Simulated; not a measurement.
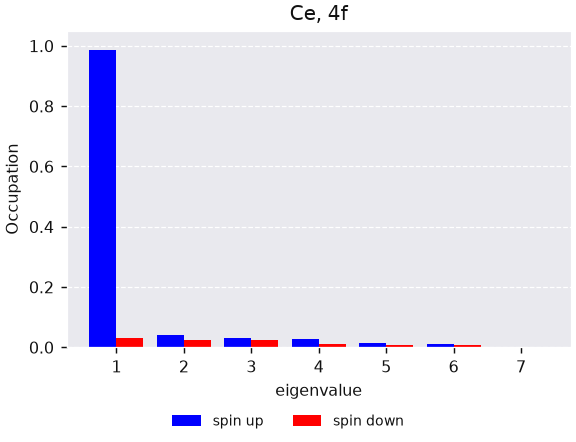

Eigenvalues of the local occupation matrix of the f shell (Löwdin-orthogonalised atomic projectors).

System: RbCeSe2, space group R-3m, 4 atoms in the cell, NaFeO2 type.

```cif
data_structure
_symmetry_space_group_name_H-M 'P 1'
_symmetry_Int_Tables_number 1
_cell_length_a 8.3294
_cell_length_b 8.3294
_cell_length_c 8.3294
_cell_angle_alpha 30.436
_cell_angle_beta 30.436
_cell_angle_gamma 30.436
_cell_volume 131.45
loop_
_atom_site_label
_atom_site_type_symbol
_atom_site_fract_x
_atom_site_fract_y
_atom_site_fract_z
_atom_site_occupancy
Rb1 Rb 0.50000 0.50000 0.50000 1
Ce1 Ce 0.00000 0.00000 0.00000 1
Se1 Se 0.26670 0.26670 0.26670 1
Se2 Se 0.73330 0.73330 0.73330 1
```

Level of theory: DFT PBEsol+U, scalar-relativistic, plane waves, PAW, Ueff = 1 eV on Ce f, spin-polarised, 5×5×5 k mesh, 420 eV cutoff.

How many states of the shell are filled, counting eigenvalues over 0.6?

Answer. Counting eigenvalues over 0.6 as filled, Ce has 1 filled f state (f¹), 1 up and 0 down; the eigenvalues sum to 1.2. The small eigenvalues come from mixing with neighbours' orbitals.

The run may have settled in a state above the lowest, so this need not be the ground state. Start of the run: random orbitals: harmonics, low filling. Such runs often end in metastable states, so this need not be the lowest one. The shell occupations typed at the start changed during the run. The occupations of the open shells lower the symmetry of the state.

Run time: the run behind this (4 atoms in its input) took 22 s of wall time on 4 threads of Arm Neoverse V1, with a peak memory of 0.78 GiB. Launch command: `dft run input.yaml --threads 4 --pin off --max-ram 6144MiB --backend cpu --events-out ev --progress --plain --runs-dir out`. The host was shared, so the time is rough. The program was a development build.
